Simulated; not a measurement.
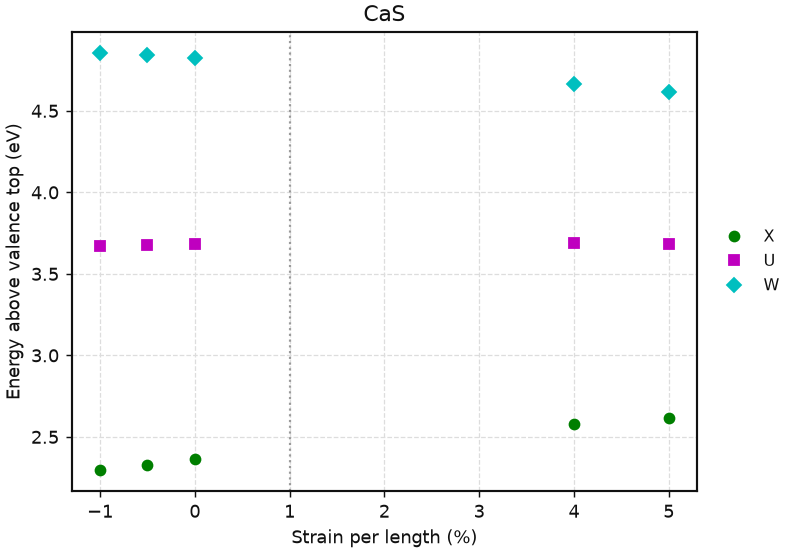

Lowest conduction level at each named k point, counted from the valence-band top at Γ. The names follow the standardised cell of this lattice; in reduced coordinates of the cell that was run, X is (0.5, 0, 0.5), U is (0.625, 0.25, 0.625) and W is (0.5, 0.25, 0.75). One run is left out (dotted line).

System: rocksalt CaS, space group Fm-3m, 2 atoms in the primitive cell, relaxed with r2SCAN; unstrained, cubic a = 5.696 Å. All lengths are scaled by the strain listed; symmetry fixes the atoms. Points keep the names and reduced coordinates of the unstrained primitive cell. Method: PBE, built-in PAW set, no spin polarisation, no spin-orbit coupling, 8×8×8 k mesh, 420 eV cutoff.

| strain | X (eV) | U (eV) | W (eV) |
| --- | --- | --- | --- |
| −1 % | 2.29 | 3.67 | 4.86 |
| −0.5 % | 2.33 | 3.67 | 4.84 |
| 0 % | 2.36 | 3.68 | 4.82 |
| +4 % | 2.58 | 3.69 | 4.66 |
| +5 % | 2.62 | 3.68 | 4.62 |

What does the missing run, at +1 %, give?

Fits through the other points give 2.41 eV at X, 3.68 eV at U and 4.78 eV at W (straight lines). The run itself gives 2.43, 3.69 and 4.79 eV, within 0.02 eV of the estimates.

Which of these conduction levels is lowest, and does that change?

The lowest is the one at X, over the whole range, so among these points the gap stays indirect.

LDA, GGA and most meta-GGA functionals understate gaps. Γ is left out: the lowest level there has a kink along the series, as when two levels cross.

Timing: 6 timed runs behind this (PBE single point; inputs of 2 atoms) took 0.37 to 2.8 s of wall time each (median 0.9 s), on 2 to 4 threads of Arm Neoverse V1 or Intel Xeon 6975P-C (Granite Rapids), where recorded. Launch command of the longest: `dft run input.yaml --threads 2 --pin off --max-ram 2211MiB --backend cpu --events-out ev --progress --plain --runs-dir out`. Some hosts were shared, so the times are rough. The program was a development build.
